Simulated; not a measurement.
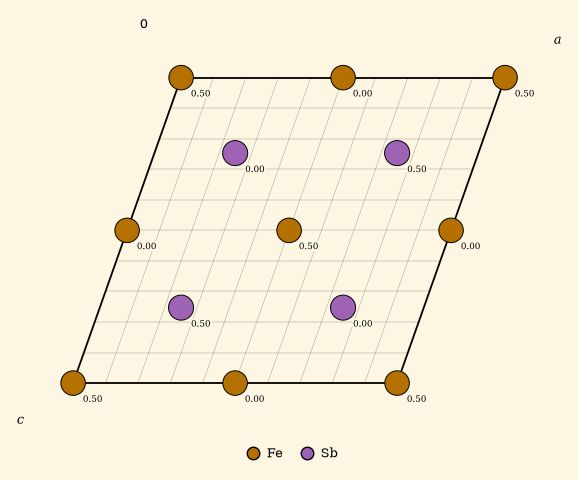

Plan of a unit cell projected along b (c down the page, a across); the numbers are heights as fractions of b, and atoms on the cell's edges are repeated. The grid marks tenths of c and a. Source: coordinates from a relaxation (final pressure about -1.4 GPa) with DFT, PAW plane waves, r2scan; the starting structure was generated, so it need not be a known form of this composition. Symmetry computed with spglib at a tolerance of 0.002 Å; standard conventional cell.

a = 6.725 Å, b = 3.883 Å, c = 6.725 Å, α = 90.00°, β = 109.47°, γ = 90.00°.

What does the cell contain?

Answer. 4 Fe, 4 Sb: FeSb, Z = 4.

Give the fractional coordinates of all atoms, to two places.

Answer.
| atom | x | y | z |
| --- | --- | --- | --- |
| Fe | 0.50 | 0.50 | 0.50 |
| Fe | 0.50 | 0.00 | 0.00 |
| Sb | 0.75 | 0.00 | 0.75 |
| Sb | 0.75 | 0.50 | 0.25 |
| Fe | 0.00 | 0.00 | 0.50 |
| Fe | 0.00 | 0.50 | 0.00 |
| Sb | 0.25 | 0.50 | 0.75 |
| Sb | 0.25 | 0.00 | 0.25 |

Run time: the run behind this (4 atoms in its input) took 13 min of wall time on 2 threads (processor not recorded). The command was `dft run input.yaml --threads 2 --pin off --max-ram 4096MiB --backend cpu --events-out ev --progress --plain --runs-dir out`. The program was a development build.
